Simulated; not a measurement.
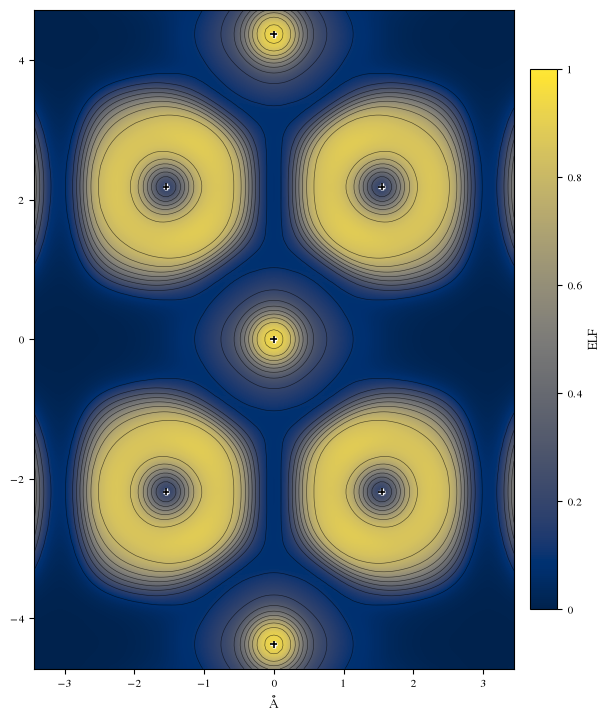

The electron localisation function on a plane through atoms (crosses mark nuclei in the plane).

Level of theory: DFT PBE, scalar-relativistic, plane waves, PAW.

Candidates:
A. TiNb, a = 3.57 Å, b = 3.57 Å, c = 23.80 Å, α = 90.00°, β = 90.00°, γ = 90.00°. A structure generated by program, which may or may not match a known phase; computed without spin polarisation.
B. CuCl$_{2}$, a = 6.18 Å, b = 6.18 Å, c = 6.18 Å, α = 90.00°, β = 90.00°, γ = 90.00°. Space group Fm-3m; a structure generated by program, which may or may not match a known phase; computed without spin polarisation.
C. CaCl$_{2}$, a = 6.94 Å, b = 7.14 Å, c = 6.74 Å, α = 90.00°, β = 90.00°, γ = 90.00°. Space group Cmc2₁; a structure generated by program, which may or may not match a known phase.

Q: Which candidate gave the map?

A: Candidate B: CuCl$_{2}$ on the (101) plane of the conventional cell, which holds Cu and Cl. Cu–Cl (2.68 Å): the ELF peaks at about 0.90 in the valence shell of Cl, 0.8 Å from its nucleus, and drops to about 0.10 between the two atoms (no shared electron pair shows on this line).

Wall-clock times: PBE cell relaxation (2 runs, 2 to 3 atoms), 24 to 43 s each on one thread of Arm Neoverse V2; PBE single point (6 atoms), 1.8 min on one thread of Intel Xeon Platinum 8375C (Ice Lake). The times give a sense of scale, and aren't a controlled comparison. The hosts were shared, so the times are rough. The program was a development build.
